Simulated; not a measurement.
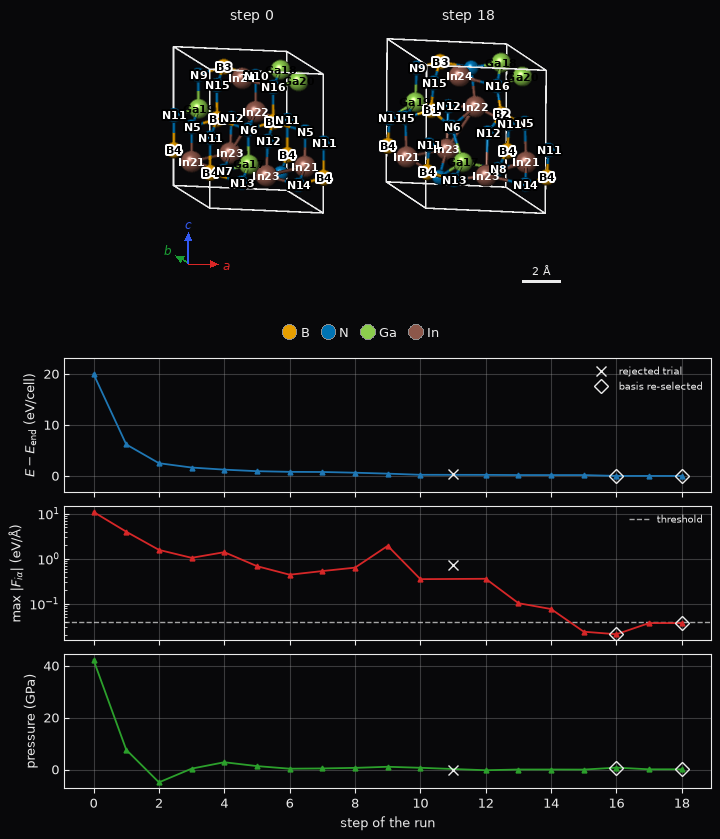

First and last geometry of a relaxation of a crystal of InGaBN$_{3}$ (a generated structure, set up in P1) (coarse preliminary run), with the history of the run. The picture is a ball-and-stick view of the cell of the calculation (origin shifted), seen slightly off an axis.

Case: elements placed on the zinc blende lattice with unlike neighbours.

All numbers below come from DFT PBE, scalar-relativistic, plane waves, PAW. Set-up: plane-wave cutoff 420 eV; k-point mesh 3 × 3 × 2; occupations gaussian; smearing width 0.1 eV; mesh shifted by (0, 0, 0.5); no spin polarisation; cell and atoms relaxed; force threshold 0.04 eV/Å; at most 50 steps.

> What do the curves and the structures tell?

It converged. The largest move relative to the cell is that of N6, 0.84 Å roughly along [−3 1 0]. Largest moves by element: N 0.84 Å, B 0.67 Å, Ga 0.20 Å, In 0.18 Å. Cell: a 6.107 → 6.450 Å (+5.6 %), b 6.107 → 6.404 Å (+4.9 %), c 7.480 → 7.670 Å (+2.5 %), α 90.0° → 87.4°, γ 120.0° → 121.2°. Volume +12.0 %. Near-neighbour distances that change, for instance: B2–N6 1.874 → 3.365 Å, B1–N11 1.905 → 3.012 Å, N12–In22 1.779 → 2.271 Å, N5–Ga19 1.872 → 2.341 Å. Near contacts open, among them: B1–N11 (1.91 → 3.01 Å), B2–N6 (1.87 → 3.37 Å). Bond angles that change, for instance: B1–N6–Ga17 112.5° → 143.0°, B2–N12–In23 110.2° → 135.4°, In22–N12–In23 111.6° → 87.7°. The space group stays P1 (No. 1). After 15 accepted moves (18 points after the start) the energy has fallen by 19.971 eV per cell of the calculation. Largest force component: 11 eV/Å at the start, 0.037 eV/Å at the end. The pressure goes from 42.21 to 0.09 GPa. The line search rejected the trial step at point 11 of the run, counted from 0. At 2 points the geometry stayed and the basis and grid were re-selected for the new cell (energy shift of 0.167 eV per cell of the calculation at most each time). Cost: 3.5 min on 4 threads of Arm Neoverse V2, with other jobs on the host, peak memory 0.99 GiB.
